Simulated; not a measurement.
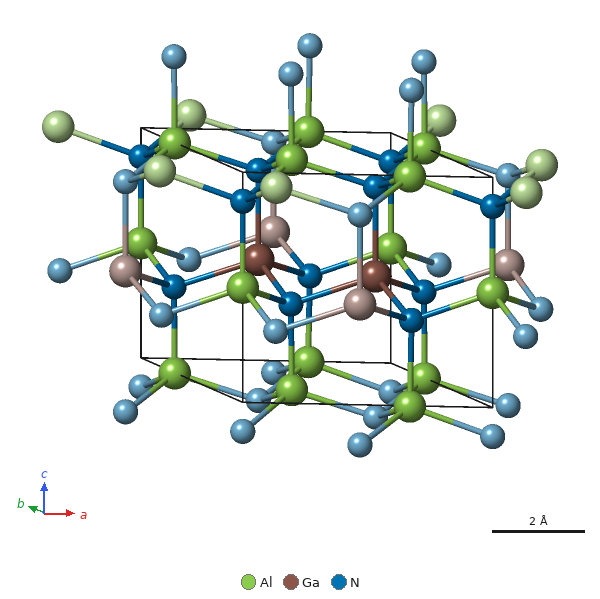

Fig. 1: The starting structure (ball-and-stick view of the cell of the calculation, seen slightly off an axis; neighbours outside the cell are drawn fainter). An atom can appear more than once, as a periodic image. Near neighbours in the periodic cell (some may lie outside the picture): Al has 4 N at 1.89 to 1.92 Å; Ga has 4 N at 1.96 to 1.98 Å; N has 2 Al at 1.89 to 1.91 Å and 2 Ga at 1.96 Å; N has 4 Al at 1.91 to 1.92 Å; N has 3 Al at 1.91 Å and 1 Ga at 1.98 Å.

Geometry relaxation of Al2GaN3

The run: geometry relaxation of Al2GaN3 (P31m, 12 atoms in the cell). Method and program: DFT PBE, scalar-relativistic, plane waves, PAW, no spin polarisation.

The structure was made by a generator, so it may or may not be a known phase.

## Output
```
Engine: dft, aarch64-unknown-linux-gnu
Pseudopotentials: kind: paw
Pseudopotential: Al, paw, valence charge 3, recommended cutoff 420 eV (normal), Al.paw
Pseudopotential: Ga, paw, valence charge 13, recommended cutoff 420 eV (normal), Ga.paw
Pseudopotential: N, paw, valence charge 5, recommended cutoff 420 eV (normal), N.paw
Functional definition: PBE
  parameter kappa = 0.804
  parameter beta = 0.06672455060314922
  exchange = pbe_x(kappa = kappa, mu = beta*pi^2/3)
  correlation = pbe_c(beta = beta)
Crystal: 12 atoms, lattice volume = 132.163 Å³
Basis set: ecut = 420 eV, 2579 PW (Γ), exchange–correlation on 80×80×72 points (8 copies of the dense FFT grid, shifted against one another)
Bands: 46, of which v1, the nominal top of the filled ones, is band 34 counted from 1 (33 counted from 0)
Symmetry: 6 space group operations
Space group: P31m (ITA 157), of the structure as read, at distance tolerance 5.1e-5 Å
k-points: 34 of 216 (time reversal used)
Non-local potential: Al, projectors of the file, l = 0: 2, l = 1: 2, l = 2: 1
Non-local potential: Ga, projectors of the file, l = 0: 2, l = 1: 2, l = 2: 3, l = 3: 1
Non-local potential: N, projectors of the file, l = 0: 2, l = 1: 2, l = 2: 1
PAW form: soft (Blöchl's): semilocal exchange-correlation on the pseudo side does not see the compensation charge
PAW one-centre angular grid: Al, 110 points (default); XC on 64 Gauss nodes
PAW one-centre angular grid: Ga, 590 points (default); XC on 64 Gauss nodes
PAW one-centre angular grid: N, 110 points (default); XC on 64 Gauss nodes
Initial density: superposition of atomic densities (neutral atoms: chi_scale 0, normalization atom), corrected by the library's trained network
Initial wavefunctions: pseudopotential atomic-orbital guess
Functional: x = pbe(κ = 0.804, μ = 0.2195149727645171), c = pbe(β = 0.06672455060314922)
SCF iter   1: F=—  HF=-12032.787426 eV  |F-HF|=—  |Δ(HF+E_count)|=         —  Δρ=1.45e-3  dr2=5.03e-3  ethr=1.77e-3  ⟨swp⟩=6.7  Hψ=6647  notcnv=0  defer=38
preconditioner: auto → Resta (q_TF=auto, 2.442 Å⁻¹)  ε∞=4.2  [insulator: Δε(μ)=3.185 eV  Ē_g=14.941 eV  σ=0.020 eV  W_gap=1.00  n_scr=26 (ndim 8)  ℏωp=26.6 eV  f_vac=0.000  D(μ)=0.00/eV (n_scr^D=0)  ε∞_Penn≈4.2]
SCF iter   2: F=—  HF=-12032.787110 eV  |F-HF|=—  |Δ(HF+E_count)|=   3.16e-4  Δρ=7.84e-4  dr2=1.20e-3  ethr=7.39e-6  ⟨swp⟩=2.0  Hψ=3154  notcnv=0  defer=187
SCF iter   3: F=—  HF=-12032.787068 eV  |F-HF|=—  |Δ(HF+E_count)|=   4.22e-5  Δρ=3.06e-4  dr2=3.05e-4  ethr=1.77e-6  ⟨swp⟩=2.9  Hψ=2708  notcnv=0  defer=187
SCF iter   4: F=—  HF=-12032.787009 eV  |F-HF|=—  |Δ(HF+E_count)|=   5.88e-5  Δρ=8.87e-5  dr2=1.37e-5  ethr=4.49e-7  ⟨swp⟩=2.8  Hψ=2427  notcnv=0  defer=187
SCF iter   5: F=—  HF=-12032.786575 eV  |F-HF|=—  |Δ(HF+E_count)|=   4.34e-4  Δρ=5.05e-5  dr2=2.38e-6  ethr=2.02e-8  ⟨swp⟩=2.0  Hψ=2502  notcnv=0  defer=187
SCF iter   6: F=—  HF=-12032.786575 eV  |F-HF|=—  |Δ(HF+E_count)|=   1.04e-7  Δρ=1.69e-5  dr2=3.33e-7  ethr=3.50e-9  ⟨swp⟩=2.0  Hψ=2513  notcnv=0  defer=187
SCF iter   7: F=-12032.786575 eV  HF=-12032.786575 eV  |F-HF|=1.43e-8  |Δ(HF+E_count)|=   2.55e-8  Δρ=5.57e-6  dr2=3.02e-8  ethr=1.47e-10  ⟨swp⟩=15.3  Hψ=10737  notcnv=0
SCF 1 converged in 7 iterations: F = -12032.786575 eV  dr2 = 3.02e-8
  greatest PAW one-centre occupation: 0.995 electrons in one spin orbital (limit 2), on the Ga atom at site 5 (counted from 0), in its partial waves of l = 2
relax step   1: F+E_penalty+E_count = -12032.78657544 eV  Δ(F+E_penalty+E_count) = +0.000e0 eV  max|allowed force component| = 3.507e-3 eV/Å  Δτ_max = 0.0000 Å  P = +0.019 GPa  Ω = 132.163 Å³  (7 SCF iters, dr2 threshold 1.00e-7 eV, accepted)
Initial density: handed on by an earlier stage of this run
Initial wavefunctions: pseudopotential atomic-orbital guess (no wavefunctions were taken with the density)
iter 1 solved again at ethr=4.22e-8 eV; its pass at ethr=3.10e-3 eV (dr2=2.87e-5 eV) is discarded
SCF iter   1: F=—  HF=-12032.787007 eV  |F-HF|=—  |Δ(HF+E_count)|=         —  Δρ=8.66e-6  dr2=5.74e-8  ethr=4.22e-8  ⟨swp⟩=4.1  Hψ=11362  notcnv=0
preconditioner: auto → Resta (q_TF=auto, 2.442 Å⁻¹)  ε∞=4.2  [insulator: Δε(μ)=3.200 eV  Ē_g=14.929 eV  σ=0.020 eV  W_gap=1.00  n_scr=26 (ndim 8)  ℏωp=26.6 eV  f_vac=0.000  D(μ)=0.00/eV (n_scr^D=0)  ε∞_Penn≈4.2]
SCF iter   2: F=—  HF=-12032.786575 eV  |F-HF|=—  |Δ(HF+E_count)|=   4.32e-4  Δρ=5.70e-6  dr2=3.46e-8  ethr=8.44e-11  ⟨swp⟩=3.0  Hψ=3213  notcnv=0
SCF iter   3: F=—  HF=-12032.786575 eV  |F-HF|=—  |Δ(HF+E_count)|=   1.74e-9  Δρ=3.51e-6  dr2=1.32e-8  ethr=5.09e-11  ⟨swp⟩=1.0  Hψ=1564  notcnv=0
SCF iter   4: F=—  HF=-12032.786575 eV  |F-HF|=—  |Δ(HF+E_count)|=   5.70e-9  Δρ=1.13e-6  dr2=1.67e-9  ethr=1.95e-11  ⟨swp⟩=2.7  Hψ=2673  notcnv=0
SCF iter   5: F=—  HF=-12032.786575 eV  |F-HF|=—  |Δ(HF+E_count)|=  2.58e-10  Δρ=5.37e-7  dr2=2.89e-10  ethr=2.45e-12  ⟨swp⟩=2.0  Hψ=2637  notcnv=0
SCF iter   6: F=-12032.786575 eV  HF=-12032.786575 eV  |F-HF|=2.55e-11  |Δ(HF+E_count)|=  7.28e-12  Δρ=3.43e-7  dr2=1.07e-10  ethr=1.00e-12  ⟨swp⟩=5.7  Hψ=6420  notcnv=0
SCF 2 converged in 6 iterations: F = -12032.786575 eV  dr2 = 1.07e-10
  greatest PAW one-centre occupation: 0.995 electrons in one spin orbital (limit 2), on the Ga atom at site 4 (counted from 0), in its partial waves of l = 2
relax step   2: F+E_penalty+E_count = -12032.78657544 eV  Δ(F+E_penalty+E_count) = -5.604e-9 eV  max|allowed force component| = 3.465e-3 eV/Å  Δτ_max = 0.0000 Å  P = +0.019 GPa  Ω = 132.163 Å³  stress off target by 3.60e-2 GPa  SCF on the basis re-selected at this cell (its energy is not comparable with the rows above)  (6 SCF iters)
```

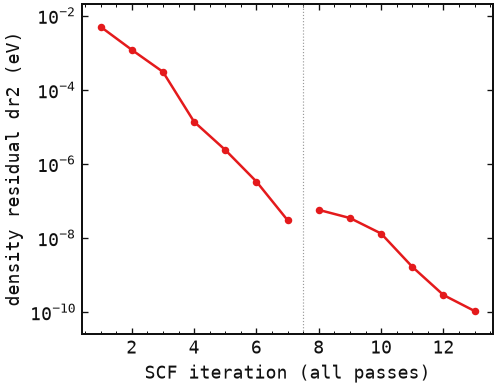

Fig. 2: Convergence of the self-consistent field: density residual dr2 against the SCF iteration. The dotted lines part the SCF passes of the relaxation: geometry steps, rejected trials and re-solves on a re-selected basis. The passes take 7 and 6 iterations.

```
basis re-selected at this cell: Δ(F+E_penalty+E_count) = -5.604e-9 eV, ΔP = -0.000 GPa vs the last step (what re-selecting the basis moved, of the pressure what is left beyond the Pulay correction that the steps carried, after the strain that the cell walked since its last selection, with what the two solves' SCF thresholds leave and, on support functions, any second-order correction that the steps lacked; it is no measure of the basis error at this ecutwfc). This SCF's stress stands 3.60e-2 GPa from its target on what of the cell is left free (relax.cell.stress_tol is 5.00e-2 GPa) and its largest allowed force component is 3.46e-3 eV/Å (relax.f_tol is 1.00e-2 eV/Å): within both
SCF converged after 6 iterations
Free energy (F): -12032.786575 eV
Harris-Foulkes:  -12032.786575 eV  (|F-HF|=2.55e-11)
Internal energy: -12032.786575 eV  (E = F + TS)
E sigma→0 (E₀):  -12032.786575 eV
Fermi energy:    9.307455 eV
--- Per-component energies (eV) ---
  E_band       = 11.203946
  E_kinetic    = 1126.548776
  E_local      = -5763.876209  (includes V_loc(G=0)·N_el)
  E_nonlocal   = 1169.846368
  E_hartree    = 2572.325359
  E_xc         = -663.224545
  E_vxc        = -697.913611  (∫ρ·V_xc dr)
  E_paw        = -6621.166228  (= ΣΔE_a)
  E_vpaw       = -968.052146  (= ΣTr[D̂ρ^β])
  E_aug_tail   = 0.000509  (compensation charges beyond the density's cutoff)
  E_ewald      = -3853.240604
  E_smearing   = -0.000000  (= −TS)
  E_closure    = 0.000000  (closes the sum)
  Σ components = -12032.786575   (vs F -12032.786575, Δ=0.00e0)
--- Forces (eV/Å), atoms counted from 1 ---
  atom   1  Al     0.00011249     0.00000000    -0.00048399
  atom   2  Al    -0.00005625    -0.00009742    -0.00048399
  atom   3  Al    -0.00005625     0.00009742    -0.00048399
  atom   4  Al    -0.00000000     0.00000000     0.00285185
  atom   5  Ga     0.00000000    -0.00000000     0.00235243
  atom   6  Ga     0.00000000     0.00000000     0.00235243
  atom   7  N      0.00000858     0.00000000    -0.00133779
  atom   8  N     -0.00000429    -0.00000743    -0.00133779
  atom   9  N     -0.00000429     0.00000743    -0.00133779
  atom  10  N      0.00000000     0.00000000    -0.00345559
  atom  11  N      0.00000000     0.00000000     0.00073793
  atom  12  N      0.00000000     0.00000000     0.00073793
  max |Σ_I F_I| component: 1.12e-4 eV/Å
--- Stress (GPa, compression-positive) ---
        0.010025       0.000000       0.000000
        0.000000       0.010025       0.000000
        0.000000       0.000000       0.036033
  P = ⅓ Tr σ = 0.0187 GPa (0.187 kbar)
--- Band table (eV; the first three rows and the last of 34) ---
  k-point 0: bands = ["-7.5250", "-6.3145", "-6.3145", "-6.2712", "-5.8731", "-5.2521", "-5.2521", "-5.1315", "-5.1312", "-5.1312", "-5.1011", "-5.1011", "-4.2986", "-4.2373", "-3.8004", "-3.8004", "1.5136", "2.9347", "2.9347", "2.9699", "3.3828", "3.8863", "3.8863", "5.1220", "5.1791", "5.2066", "5.2066", "5.3872", "5.3872", "6.8375", "6.8375", "7.7058", "7.7058", "7.7074", "10.9075", "12.8367", "12.8367", "13.4245", "15.8251", "16.0590", "16.0590", "16.7280", "16.7280", "17.2402", "17.6871", "18.2815"]
  k-point 1: bands = ["-7.4351", "-6.3125", "-6.3125", "-6.3060", "-5.8434", "-5.2527", "-5.2527", "-5.1722", "-5.1320", "-5.1320", "-5.1019", "-5.1019", "-4.3676", "-4.3256", "-3.7908", "-3.7908", "1.8783", "2.6398", "3.0497", "3.0497", "3.0927", "3.5552", "3.5552", "5.0658", "5.0658", "5.6261", "5.6394", "5.7350", "5.7350", "6.8792", "6.8792", "7.0819", "7.6620", "7.6620", "11.4292", "13.2050", "13.2050", "13.4884", "15.5647", "15.9916", "15.9916", "16.2759", "16.2759", "16.5476", "17.4481", "17.8917"]
  k-point 2: bands = ["-7.1920", "-6.4442", "-6.3087", "-6.3087", "-5.7799", "-5.2795", "-5.2537", "-5.2537", "-5.1334", "-5.1334", "-5.1034", "-5.1034", "-4.5705", "-4.3841", "-3.7713", "-3.7713", "2.1880", "2.4424", "3.0855", "3.1194", "3.1194", "3.3941", "3.3941", "4.5302", "4.5302", "5.7457", "6.3831", "6.3831", "6.4317", "6.5178", "6.9794", "6.9794", "7.5580", "7.5580", "12.3420", "13.5842", "14.0863", "14.0863", "14.8664", "15.4815", "15.4815", "15.4820", "15.7479", "15.7479", "17.1582", "17.4208"]
  k-point 33: bands = ["-6.6933", "-6.5237", "-6.5237", "-6.0519", "-6.0519", "-5.5224", "-5.1958", "-5.1806", "-5.1290", "-5.1290", "-5.0515", "-4.9676", "-4.9676", "-4.1516", "-4.0567", "-4.0567", "2.5058", "2.5058", "2.9024", "3.4676", "3.4676", "3.8310", "4.2956", "4.2956", "4.3767", "5.8837", "5.8837", "5.9209", "6.8400", "6.9132", "6.9132", "7.0272", "7.0272", "7.1859", "12.8928", "12.8928", "13.2228", "14.2521", "14.2521", "14.3604", "14.8167", "14.8167", "15.8709", "17.4106", "17.4106", "17.7940"]
--- Relaxed structure (1 steps of the walk, 1 accepted, 1 SCFs on fresh bases) ---
  F+E_penalty+E_count = -12032.78657544 eV   max|allowed force component| = 3.465e-3 eV/Å   (the final SCF, on the basis selected at the relaxed cell)
  cell:  # Å, volume = 132.1631 Å³
    - [5.4685279599858685, 0.0, 0.0]
    - [-2.7342639799929342, 4.735884134653254, 0.0]
    - [0.0, 0.0, 5.103156]
  atoms:
    - { symbol: Al, position: [0.6687975000000002, 0.0, 0.9972550000000002] }
    - { symbol: Al, position: [0.33120250000000007, 0.33120250000000007, 0.9972550000000002] }
    - { symbol: Al, position: [0.0, 0.6687975000000002, 0.9972550000000002] }
    - { symbol: Al, position: [0.0, 0.0, 0.4986360000000001] }
    - { symbol: Ga, position: [0.6666666666666667, 0.33333333333333337, 0.4985220000000001] }
    - { symbol: Ga, position: [0.33333333333333337, 0.6666666666666667, 0.4985220000000001] }
    - { symbol: N, position: [0.6755295000000001, 0.0, 0.37155400000000005] }
    - { symbol: N, position: [0.32447050000000005, 0.32447050000000005, 0.37155400000000005] }
    - { symbol: N, position: [0.0, 0.6755295000000001, 0.37155400000000005] }
    - { symbol: N, position: [0.0, 0.0, 0.8738580000000001] }
    - { symbol: N, position: [0.6666666666666667, 0.33333333333333337, 0.8870170000000003] }
    - { symbol: N, position: [0.33333333333333337, 0.6666666666666667, 0.8870170000000003] }
```

## Trajectory as extended XYZ (Å, eV, eV/Å), 2 frames, from step=1 to step=2
```
12
Lattice="5.4685 0.0000 0.0000 -2.7343 4.7359 0.0000 0.0000 0.0000 5.1032" Properties=species:S:1:pos:R:3:forces:R:3 step=1 energy=-12032.78658 pressure_GPa=0.02
Al    3.6573    0.0000    5.0891    0.0001   0.0000  -0.0005
Al    0.9056    1.5685    5.0891    0.0000  -0.0001  -0.0005
Al   -1.8287    3.1673    5.0891    0.0000   0.0001  -0.0005
Al    0.0000    0.0000    2.5446    0.0000   0.0000   0.0028
Ga    2.7343    1.5786    2.5440    0.0000   0.0000   0.0023
Ga    0.0000    3.1573    2.5440    0.0000   0.0000   0.0023
N     3.6942    0.0000    1.8961    0.0000   0.0000  -0.0014
N     0.8872    1.5367    1.8961    0.0000   0.0000  -0.0014
N    -1.8471    3.1992    1.8961    0.0000   0.0000  -0.0014
N     0.0000    0.0000    4.4594    0.0000   0.0000  -0.0035
N     2.7343    1.5786    4.5266    0.0000   0.0000   0.0007
N     0.0000    3.1573    4.5266    0.0000   0.0000   0.0007
12
Lattice="5.4685 0.0000 0.0000 -2.7343 4.7359 0.0000 0.0000 0.0000 5.1032" Properties=species:S:1:pos:R:3:forces:R:3 step=2 energy=-12032.78658 pressure_GPa=0.02
Al    3.6573    0.0000    5.0891    0.0001   0.0000  -0.0005
Al    0.9056    1.5685    5.0891   -0.0001  -0.0001  -0.0005
Al   -1.8287    3.1673    5.0891   -0.0001   0.0001  -0.0005
Al    0.0000    0.0000    2.5446    0.0000   0.0000   0.0029
Ga    2.7343    1.5786    2.5440    0.0000   0.0000   0.0024
Ga    0.0000    3.1573    2.5440    0.0000   0.0000   0.0024
N     3.6942    0.0000    1.8961    0.0000   0.0000  -0.0013
N     0.8872    1.5367    1.8961    0.0000   0.0000  -0.0013
N    -1.8471    3.1992    1.8961    0.0000   0.0000  -0.0013
N     0.0000    0.0000    4.4594    0.0000   0.0000  -0.0035
N     2.7343    1.5786    4.5266    0.0000   0.0000   0.0007
N     0.0000    3.1573    4.5266    0.0000   0.0000   0.0007
```

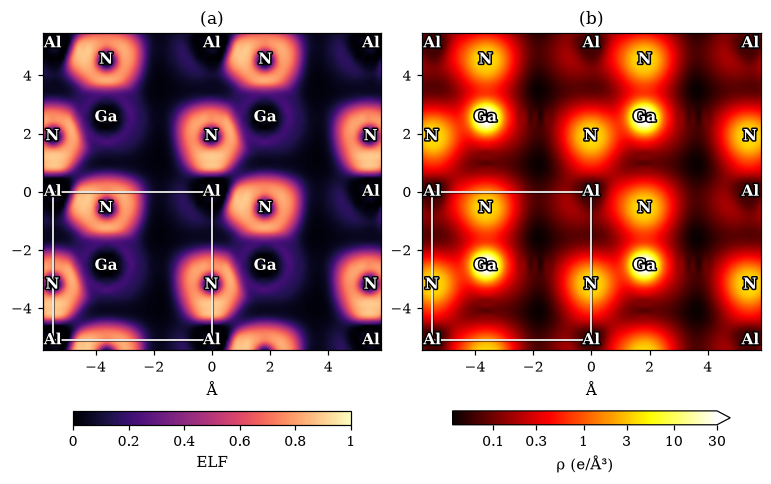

Fig. 3: (a) ELF; (b) valence pseudo-density on the (010) plane of the conventional cell. Al–N (1.91 Å): ρ at the midpoint is about 0.67 e/Å³; the ELF is about 0.90 at the midpoint. Ga–N (1.96 Å): the density is about 0.73 e/Å³ at the midpoint; the ELF is about 0.45 at the midpoint. Away from the nuclei the density in this plane falls to 0.04 e/Å³ at its lowest. In a PAW calculation such maps are meaningful between the atoms, not at the nuclei.

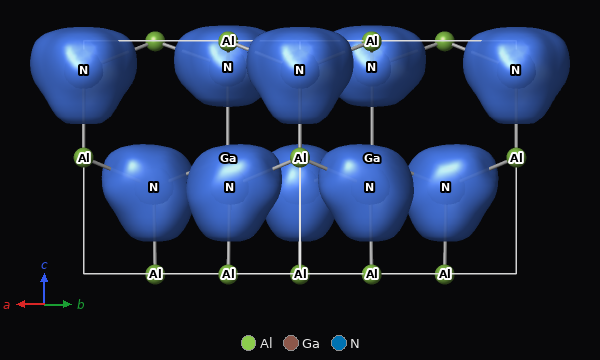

Fig. 4: Isosurface of the electron localisation function at 0.65 (blue), seen along [110]. Core shells and regions of very low density are left out. Sticks mark near contacts. The outline is the cell set on symmetry axes. Ga–N (1.96 Å): the ELF is about 0.45 at the midpoint.

The run was set up as follows.

## Input
```yaml
crystal:
  lattice:
    - [5.468528, 0.0, 0.0]
    - [-2.734264, 4.7358841, 0.0]
    - [0.0, 0.0, 5.103156]
  atoms:
    - { symbol: Al, position: [0.6687975, 0.0, 0.997255] }
    - { symbol: Al, position: [0.3312025, 0.3312025, 0.997255] }
    - { symbol: Al, position: [0.0, 0.6687975, 0.997255] }
    - { symbol: Al, position: [0.0, 0.0, 0.498636] }
    - { symbol: Ga, position: [0.6666667, 0.3333333, 0.498522] }
    - { symbol: Ga, position: [0.3333333, 0.6666667, 0.498522] }
    - { symbol: "N", position: [0.6755295, 0.0, 0.371554] }
    - { symbol: "N", position: [0.3244705, 0.3244705, 0.371554] }
    - { symbol: "N", position: [0.0, 0.6755295, 0.371554] }
    - { symbol: "N", position: [0.0, 0.0, 0.873858] }
    - { symbol: "N", position: [0.6666667, 0.3333333, 0.887017] }
    - { symbol: "N", position: [0.3333333, 0.6666667, 0.887017] }
basis:
  ecutwfc: 420
kpoints:
  mp_grid: { grid: [6, 6, 6] }
hamiltonian:
  xc: pbe
scf:
  occupations: { method: gaussian, width: 0.02 }
output:
  forces: true
  stress: true
  eigenvalues: true
  write_density: true
  write_potential: true
  elf: true
  volumetric_format: npy
relax:
  adjacent_minimum: "off"
  f_tol: 0.01
  max_steps: 80
  cell: { stress_tol: 0.05 }
```

Launch command:
```bash
dft run input.yaml --threads 4 --pin off --max-ram 8192MiB --backend cpu --events-out ev --progress --plain --runs-dir out
```

## Summary

```csv
quantity,value
outcome,converged
space group (tolerance 0.01 Å),P31m (157)
electrons treated,68
free energy,−12032.7866 eV
Fermi energy,9.307 eV
gap on the k-point mesh,3.20 eV
pressure,0.02 GPa
final volume,132.16 Å³
largest force (length of the vector) at the end,0.003 eV/Å
final cell,"a = 5.469 Å, b = 5.469 Å, c = 5.103 Å, α = 90.00°, β = 90.00°, γ = 120.00°"
hardware,"4 threads of Arm Neoverse V2, 24 GiB of memory available, shared host"
wall time,12 s (CPU time 44 s)
peak memory,0.53 GiB
```
